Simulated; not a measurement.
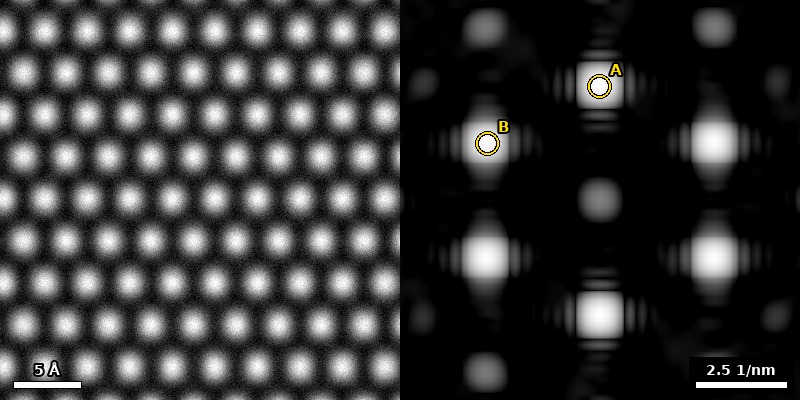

Phase-contrast TEM-like image of NiTe (P6_3/mmc, No. 194) along [201]. Simulated in the weak-phase-object approximation with neutral-atom potentials: 300 kV, Cs = 0.60 mm, defocus −412 Å (negative is underfocus), defocus spread 20 Å, aperture 0.58 1/Å. Shot noise was added. Model: the end point of a relaxation with DFT PBE, scalar-relativistic, plane waves, PAW; the starting structure was generated, so it need not be a known form of this composition.

The right panel is the modulus of the image's Fourier transform on a logarithmic scale.

a = 3.639 Å, b = 3.639 Å, c = 13.246 Å, α = 90.00°, β = 90.00°, γ = 120.00°

Index the marked spots and give their plane spacings (the zone axis points at the viewer; indices equivalent by symmetry, or all signs reversed, are as good).

Answer. A: (010), d = 3.15 Å; B: (-1 1 2), d = 2.85 Å. A and B enclose 63°, and every spot obeys the zone law hu + kv + lw = 0 for [201].

Run time: the PBE cell relaxation behind this (8 atoms in its input) took 2.1 min on 2 threads of Intel Xeon Platinum 8375C (Ice Lake), with a peak memory of 0.74 GiB. The host was shared, and the program was a development build.
